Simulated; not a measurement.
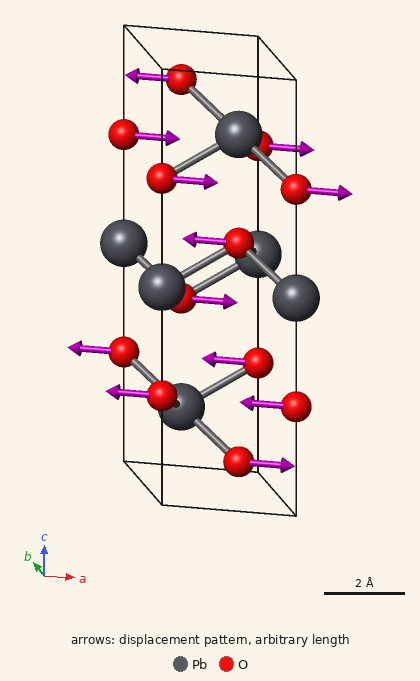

One vibrational mode of solid PbO2 (a generated structure) at the zone centre. The purple arrows are the displacements of the atoms (eigenvector over the root of the mass), of arbitrary overall length and sign. Style: ball-and-stick. Shown: the conventional cell (3 times the calculation's cell), slightly off an axis. Lengths and directions refer to the drawn axes.

Level of theory: DFT PBE+D3(BJ), scalar-relativistic, plane waves, PAW.

Input file:
```yaml
crystal:
  lattice:
    - [1.7481827432, 1.0093137774, 3.893635521]
    - [-1.7481827432, 1.0093137774, 3.893635521]
    - [0.0, -2.0186275547, 3.893635521]
  atoms:
    - { symbol: Pb, position: [0.5, 0.5, 0.5] }
    - { symbol: O, position: [0.7493251506, 0.7493251506, 0.7493251506] }
    - { symbol: O, position: [0.2506748494, 0.2506748494, 0.2506748494] }
basis:
  ecutwfc: 420
kpoints:
  mp_grid: { grid: [18, 18, 18] }
hamiltonian:
  xc: pbe
  dispersion: d3bj
scf:
  occupations: { method: fermi_dirac, width: 0.15 }
output:
  eigenvalues: true
phonons:
  method: dfpt
  eigenvectors: true
```

Launched with:
```bash
dft run input.yaml --threads 1 --pin off --max-ram 3072MiB --backend cpu --events-out ev --progress --plain --runs-dir out
```

The frequencies depend somewhat on the k-mesh and the smearing.

What mode is this, and where does it lie in the spectrum?

Answer. This is the E_g mode (doubly degenerate; one member of the set is drawn) at 379 cm⁻¹, optical level 3 of 4, counted from below, Raman-active by symmetry. The Pb atoms stay at rest; all motion is along a; atoms of one kind move against one another, with no net shift of their sublattice; it stretches the shortest O–Pb bonds (2.24 Å).

The PBE+D3(BJ) phonon run behind this took 18 min (wall time) on one thread of Arm Neoverse V2, with a peak memory of 2.4 GiB. The host was shared, and the program was a development build.
